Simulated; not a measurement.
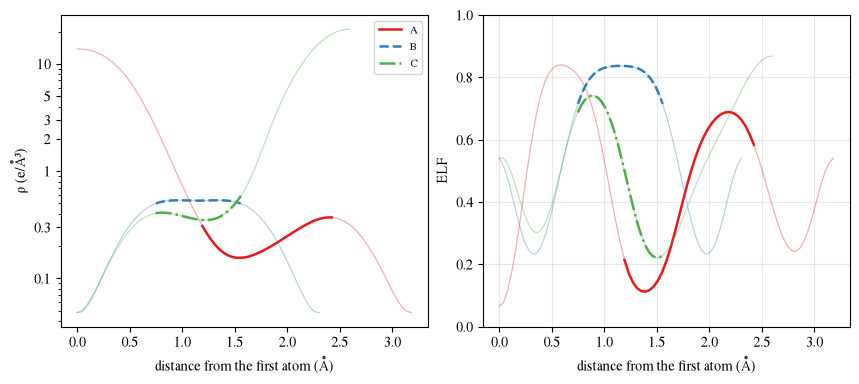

The picture shows: GdSi₂Ag₂. Valence electron density and ELF along straight lines between neighbouring atoms. Thin, pale parts lie inside the atomic spheres.

Space group I4/mmm; a generated structure, not necessarily the stable one; spin-polarised.

Level of theory: DFT PBE, scalar-relativistic, plane waves, PAW.

The density is the valence pseudo-density of a PAW calculation; it isn't the true density close to the nuclei.

> Which curve belongs to which contact (Gd–Si, Si–Ag and Si–Si)? The first atom named is at distance zero.

Curve A: Gd–Si (3.18 Å): ρ at the midpoint is about 0.16 e/Å³; the ELF peaks at about 0.70 in the valence shell of Si, 1.0 Å from its nucleus, and drops to about 0.10 between the two atoms. Curve B: Si–Si (2.30 Å): the density is about 0.53 e/Å³ at the midpoint; the ELF peaks at about 0.85 between the atoms. Curve C: Si–Ag (2.60 Å): ρ is about 0.36 e/Å³ halfway; the ELF peaks at about 0.75 in the valence shell of Si, 0.9 Å from its nucleus, and drops to about 0.20 between the two atoms.

Time and hardware: the PBE single point behind this (20 atoms in its input) took 7.1 s on 8 threads of Arm Neoverse V2, with a peak memory of 1.7 GiB. Command: `dft run input.yaml --threads 8 --pin off --max-ram 14336MiB --backend cpu --events-out ev --progress --plain --runs-dir out`. The host was shared with other jobs. The program was a development build.
